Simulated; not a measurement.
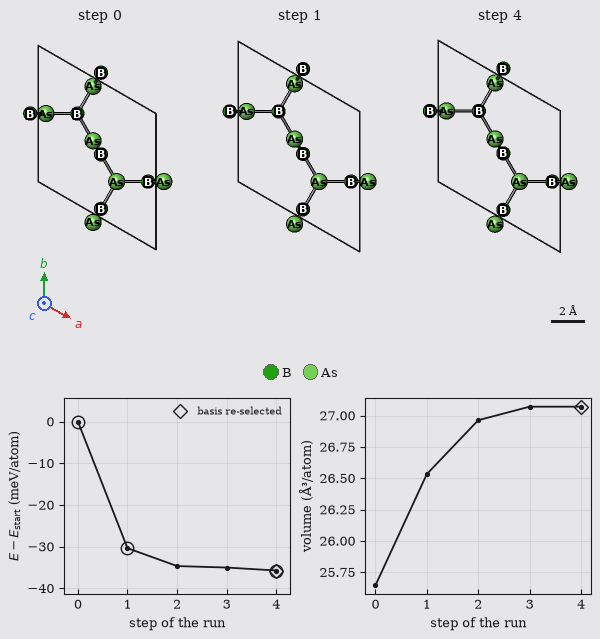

Frames of a relaxation of a crystal of BAs (a generated structure, set up in P-6m2) (coarse preliminary run), marked on the history of the run. Style: ball-and-stick. Shown: the cell of the calculation, along the c axis.

Computed with DFT PBE, scalar-relativistic, plane waves, PAW. (plane-wave cutoff 420 eV; k-point mesh 3 × 3 × 6; occupations gaussian; smearing width 0.1 eV; no spin polarisation; cell and atoms relaxed; force threshold 0.04 eV/Å; at most 70 steps)

Question: Describe the path.

Answer: The largest moves relative to the cell, 0.017 Å, are those of As atoms. B stays in place. Cell: a = b 8.398 → 8.716 Å (+3.8 %), c 3.359 → 3.292 Å (−2.0 %). Volume +5.6 %. Some distances before and after: As–B 1.939 → 2.012 Å. Bond angles that change, for instance: B–As–B 120.0° → 116.2°, As–B–As 120.0° → 116.2°. The space group stays P-6m2 (No. 187). Over 3 accepted moves (4 points after the start) the energy falls by 35.7 meV per atom. Largest force component: 0.49 eV/Å at the start, 0.0046 eV/Å at the end. The pressure goes from 3.18 to 0.00 GPa. The SCF was repeated once at an unchanged geometry on a basis and grid sized afresh for the cell, which shifted the energy by 0.7 meV per atom at most. Energy changes below include the shifts from bases selected anew. From step 0 to 1: As atoms move most (0.03 Å), volume +3.5 %, energy −30.4 meV per atom. From step 1 to 4: B atoms move most (0.02 Å), volume +2.0 %, energy −5.4 meV per atom.

```csv
step,"E − E(0), meV/atom","largest force component, eV/Å","pressure, GPa","volume, Å³/atom",note
0,0.00,0.4898,3.18,25.645,
1,-30.38,0.5626,1.16,26.533,
2,-34.67,0.1877,0.16,26.963,
3,-35.02,0.0046,-0.03,27.071,
4,-35.73,0.0046,0.00,27.071,"same geometry, new basis"
```

Run time: the PBE cell relaxation behind this (8 atoms in its input) took 1.7 min on one thread of Intel Xeon at 2.5 GHz (Skylake/Cascade Lake), with a peak memory of 0.47 GiB. Command: `dft run input.yaml --threads 1 --pin off --max-ram 2560MiB --backend cpu --events-out ev --progress --plain --runs-dir out`. The host was shared with other jobs. The program was a development build.
